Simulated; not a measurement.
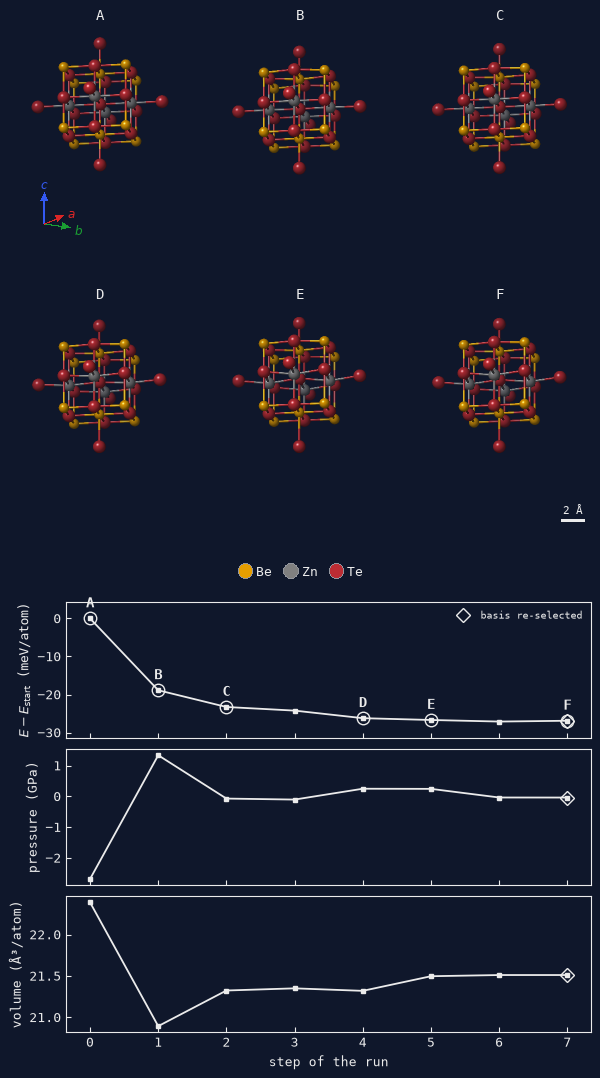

Frames of a relaxation of a crystal of Be3Zn2Te5 (a generated structure, set up in I4/mmm) (coarse preliminary run), marked on the history of the run. The picture is a ball-and-stick view of the atoms within 5.8 Å of the atom that moves most (axes of the conventional cell (2 times the calculation's cell)), seen from a free direction. Lengths and directions refer to the drawn axes.

Computed with an electronic-structure code, DFT PBE, scalar-relativistic, plane waves, PAW. Set-up: plane-wave cutoff 420 eV; k-point mesh 6 × 6 × 6; occupations gaussian; smearing width 0.1 eV; no spin polarisation; cell and atoms relaxed; force threshold 0.04 eV/Å; at most 70 steps.

> Describe the path.

The energy falls by 26.9 meV per atom in 6 accepted moves (7 points after the start). The largest force component goes from 0.71 to 0.013 eV/Å. Pressure: −2.69 GPa at the start and −0.04 GPa at the end. At 1 point the geometry stayed and the basis and grid were re-selected for the new cell (energy shift of 0.2 meV per atom at most each time). The largest moves relative to the cell, 0.27 Å, are those of Te atoms. By element the largest moves are Te 0.27 Å, Be 0.07 Å, Zn 0.02 Å. The volume changes by −3.9 %, with a = b 3.986 → 3.901 Å (−2.1 %), c 28.184 → 28.266 Å (+0.3 %). Near-neighbour distances that change, for instance: Be–Te 2.818 → 3.096 Å, Be–Te 2.818 → 2.551 Å, Te–Zn 2.818 → 3.054 Å, Be–Te 2.818 → 2.623 Å. Bond angles that change, for instance: Te–Zn–Te 180.0° → 168.1°, Zn–Te–Zn 180.0° → 168.1°, Te–Be–Te 180.0° → 174.0°. The space group stays I4/mmm (No. 139). From step 0 to 1: Te atoms move most (0.19 Å), volume −6.7 %, energy −18.9 meV per atom. From step 1 to 2: Te atoms move most (0.06 Å), volume +2.1 %, energy −4.4 meV per atom. From step 2 to 4: Te atoms move most (0.15 Å), energy −2.9 meV per atom. From step 4 to 5: Te atoms move most (0.14 Å), volume +0.8 %, energy −0.5 meV per atom. From step 5 to 7: Te atoms move most (0.06 Å), energy −0.2 meV per atom.

```json
{"step": "0", "E − E(0), meV/atom": "0.00", "largest force component, eV/Å": "0.7070", "pressure, GPa": "-2.69", "volume, Å³/atom": "22.389", "note": ""}
{"step": "1", "E − E(0), meV/atom": "-18.88", "largest force component, eV/Å": "0.3781", "pressure, GPa": "1.34", "volume, Å³/atom": "20.893", "note": ""}
{"step": "2", "E − E(0), meV/atom": "-23.28", "largest force component, eV/Å": "0.1580", "pressure, GPa": "-0.07", "volume, Å³/atom": "21.324", "note": ""}
{"step": "3", "E − E(0), meV/atom": "-24.24", "largest force component, eV/Å": "0.1179", "pressure, GPa": "-0.11", "volume, Å³/atom": "21.350", "note": ""}
{"step": "4", "E − E(0), meV/atom": "-26.22", "largest force component, eV/Å": "0.0508", "pressure, GPa": "0.25", "volume, Å³/atom": "21.320", "note": ""}
{"step": "5", "E − E(0), meV/atom": "-26.70", "largest force component, eV/Å": "0.0687", "pressure, GPa": "0.24", "volume, Å³/atom": "21.496", "note": ""}
{"step": "6", "E − E(0), meV/atom": "-27.11", "largest force component, eV/Å": "0.0126", "pressure, GPa": "-0.04", "volume, Å³/atom": "21.511", "note": ""}
{"step": "7", "E − E(0), meV/atom": "-26.90", "largest force component, eV/Å": "0.0127", "pressure, GPa": "-0.04", "volume, Å³/atom": "21.511", "note": "same geometry, new basis"}
```

The PBE cell relaxation behind this (10 atoms in its input) took 19 s on 4 threads of AMD EPYC 9R45 (Zen 5), with a peak memory of 0.93 GiB. Launch command: `dft run input.yaml --threads 4 --pin off --max-ram 8192MiB --backend cpu --events-out ev --progress --plain --runs-dir out`. The host was shared, and the program was a development build.
